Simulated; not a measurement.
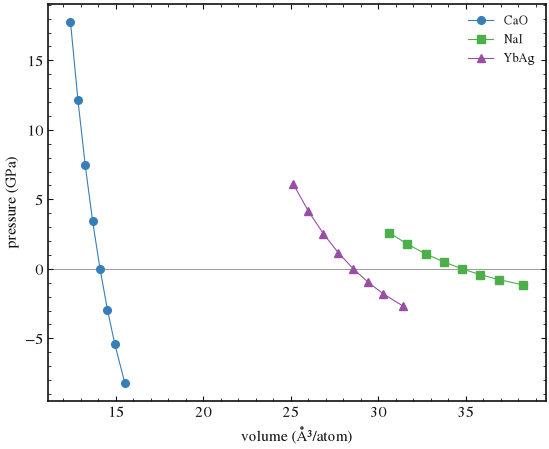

How it was computed, with an electronic-structure code: third-order Birch-Murnaghan fit to density functional energies at scaled volumes of the given relaxed cell, shape and atoms relaxed at each volume; energies count from the fitted minimum; plane waves with PAW datasets, Γ-centred k mesh. Level: PBE, no spin polarisation.

| setting | value |
| --- | --- |
| wave cutoff | 420 eV |
| occupations | Gaussian |

Figure. Pressure against volume, with one curve for each compound, for CaO, NaI and YbAg (all in space group Fm-3m (No. 225)).

Settings that differ: CaO: k mesh 8×8×8, smearing width 0.02 eV; NaI: k mesh 6×6×6, smearing width 0.02 eV; YbAg: k mesh 16×16×16, smearing width 0.1 eV.

The fitted equilibrium volumes, smallest first, are CaO 14.09, YbAg 28.57, NaI 34.79 Å³/atom. The fitted bulk moduli, smallest first, are NaI 15, YbAg 35, CaO 105 GPa. For CaO, the pressure falls from 17.77 GPa at volume 12.403 Å³/atom to −8.18 GPa at 15.503 Å³/atom, and changes sign near 14.09 Å³/atom. For NaI, the pressure falls from 2.61 GPa at volume 30.619 Å³/atom to −1.15 GPa at 38.274 Å³/atom, and changes sign near 34.8 Å³/atom. For YbAg, the pressure falls from 6.09 GPa at volume 25.149 Å³/atom to −2.69 GPa at 31.437 Å³/atom, and changes sign near 28.6 Å³/atom.

Limits of the calculation: f shell without U (YbAg).

One of the inputs:
```
crystal:
  lattice:
    - [0.0, 3.2541992439, 3.2541992439]
    - [3.2541992439, 0.0, 3.2541992439]
    - [3.2541992439, 3.2541992439, 0.0]
  atoms:
    - { symbol: Na, position: [0.5, 0.5, 0.5] }
    - { symbol: I, position: [0.0, 0.0, 0.0] }
basis:
  ecutwfc: 420
kpoints:
  mp_grid: { grid: [6, 6, 6] }
hamiltonian:
  xc: pbe
scf:
  occupations: { method: gaussian, width: 0.02 }
output:
  forces: true
  stress: true
  eigenvalues: true
relax:
  adjacent_minimum: "off"
  f_tol: 0.01
  max_steps: 80
  cell: { stress_tol: 0.05 }
```

Command:
```bash
dft run input.yaml --threads 1 --pin off --max-ram 2048MiB --backend cpu --events-out ev --progress --plain --runs-dir out
```

Wall-clock times with 2 atoms in the input, where recorded: PBE single point (21 runs), 0.78 to 11 s each; PBE cell relaxation (3 runs), 2.4 to 32 s each. They ran on one thread of Arm Neoverse V1 or Arm Neoverse V2. Each time covers all that its run computed. The hosts were shared, and the program was a development build.
